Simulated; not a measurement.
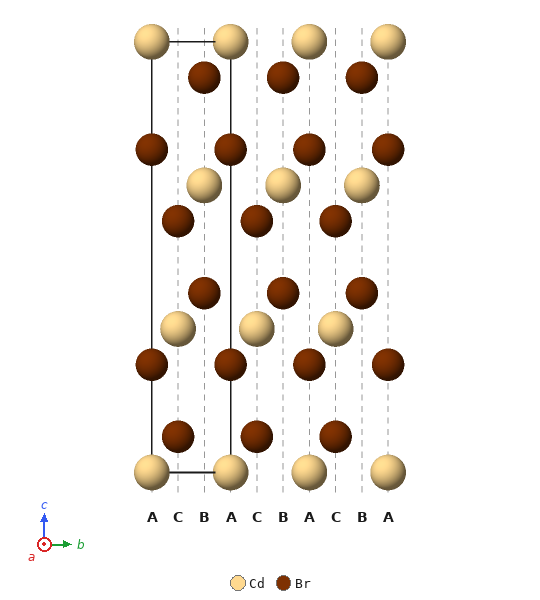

The picture looks along a close-packed row of the hexagonal mesh; c points upwards. The dashed lines mark the three columns A (0, 0), B (1/3, 2/3) and C (2/3, 1/3). The sequence starts with the first layer at or above the cell's origin.

The compound is CdBr₂ (space group R-3m, No. 166), taken as the input geometry of an electronic-structure calculation (not necessarily at equilibrium); the starting structure was generated, so it need not be a known form of this composition.

Question: List the layers of one repeat.

Answer: Cd(A) – Br(C) – Br(A) – Cd(C) – Br(B) – Br(C) – Cd(B) – Br(A) – Br(B) (nine layers in 18.85 Å).

Question: How are the Br layers alone stacked?

Answer: Br layers alone: CABCAB, the cubic close-packed type.

Question: Which positions between or in the Br layers do the other atoms fill?

Answer: Cd: three octahedral sites in each hexagonal cell. Three of the six gaps between Br layers are empty, 3.15 Å wide.

Question: What short polytype symbol fits?

Answer: Polytype symbol 3R, the symbol of a layered MX2 polytype (number of slabs in the repeat and lattice).

Heights of the layers:

```tsv
layer	atoms (column)	height (Å)	to next (Å)
1	Cd(A)	0.00	1.57
2	Br(C)	1.57	3.15
3	Br(A)	4.72	1.57
4	Cd(C)	6.28	1.57
5	Br(B)	7.85	3.15
6	Br(C)	11.00	1.57
7	Cd(B)	12.57	1.57
8	Br(A)	14.13	3.15
9	Br(B)	17.29	1.57
```

Time and hardware: the PBE single point behind this (3 atoms in its input) took 4 s (wall time) on 4 threads (processor not recorded). Command: `dft run input.yaml --threads 4 --pin off --max-ram 3686MiB --backend cpu --events-out ev --progress --plain --runs-dir out`. The program was a development build.
